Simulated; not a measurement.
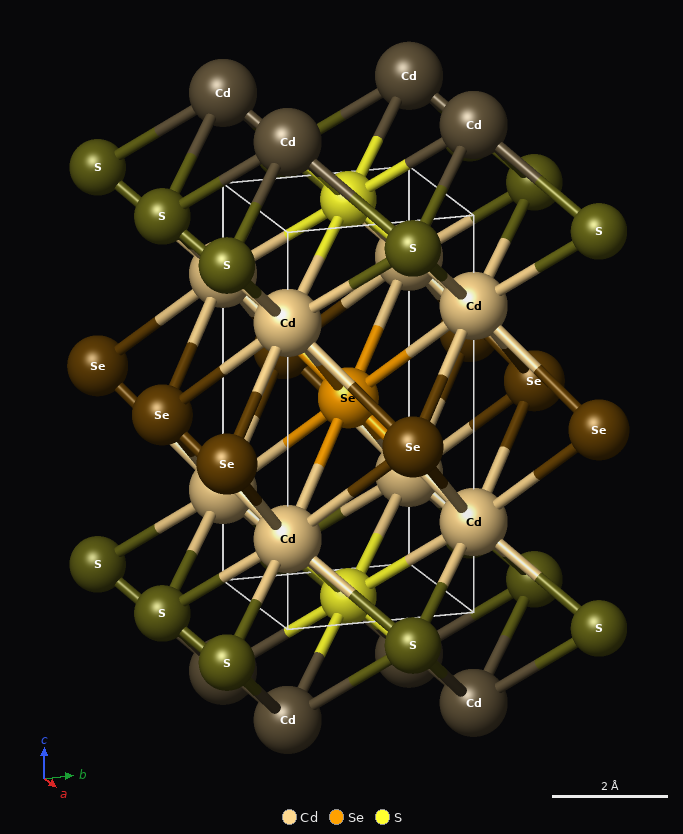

The figure gives a ball-and-stick picture of the atoms, viewed slightly off an axis. The frame is the simulation cell; atoms at its boundary are shown with their periodic copies. The bonded neighbours beyond the faces are included, in fainter colours.

The calculation's input:
```yaml
crystal:
  lattice:
    - [3.4333026416, 0.0, 0.0]
    - [0.0, 3.4333026416, 0.0]
    - [0.0, 0.0, 7.1776471412]
  atoms:
    - { symbol: Cd, position: [0.0, 0.0, 0.7722062631] }
    - { symbol: Cd, position: [0.0, 0.0, 0.2277937369] }
    - { symbol: Se, position: [0.5, 0.5, 0.5] }
    - { symbol: S, position: [0.5, 0.5, 0.0] }
basis:
  ecutwfc: 420
kpoints:
  mp_grid: { grid: [14, 14, 8] }
  band_path:
    path:
      - [[0.0, 0.0, 0.0], [0.0, 0.5, 0.0], [0.5, 0.5, 0.0], [0.0, 0.0, 0.0], [0.0, 0.0, 0.5], [0.0, 0.5, 0.5], [0.5, 0.5, 0.5], [0.0, 0.0, 0.5]]
      - [[0.0, 0.5, 0.0], [0.0, 0.5, 0.5]]
      - [[0.5, 0.5, 0.0], [0.5, 0.5, 0.5]]
    npoints: 14
hamiltonian:
  xc: pbe
scf:
  occupations: { method: gaussian, width: 0.1 }
  n_extra_bands: 10
output:
  forces: true
  stress: true
  eigenvalues: true
  populations: true
  dos: { projected: true, de: 0.02, nscf_kmesh: { grid: [17, 17, 10] } }
  bader: true
  write_density: true
  write_potential: true
  elf: true
  volumetric_format: npy
```
Run as:
```sh
dft run input.yaml --threads 1 --pin off --max-ram 2560MiB --backend cpu --events-out ev --progress --plain --runs-dir out
```

Theory: DFT PBE, scalar-relativistic, plane waves, PAW. Numerical settings: 420 eV cutoff, a 14×14×8 mesh of k-points, Gaussian smearing of 0.1 eV, no spin polarisation.

### Predict the Bader charges.

Cd +0.77 e; Se -0.65 e; S -0.90 e.

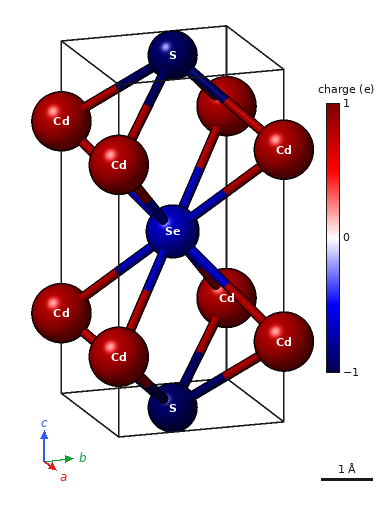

The atoms coloured by those charges.

It derives from a structure type filled with these elements by a generator (whether the compound takes this form wasn't checked). Earlier steps of the study, as a rule a relaxation of our own, may have changed the cell and positions, so they can lie some per cent off the listed ones. A calculation with the program used it as input.

Cost: the PBE single point behind this (4 atoms in its input) needed 2.5 min on one thread of Arm Neoverse N1, with a peak memory of 0.83 GiB. The host was shared with other jobs. The program was a development build.
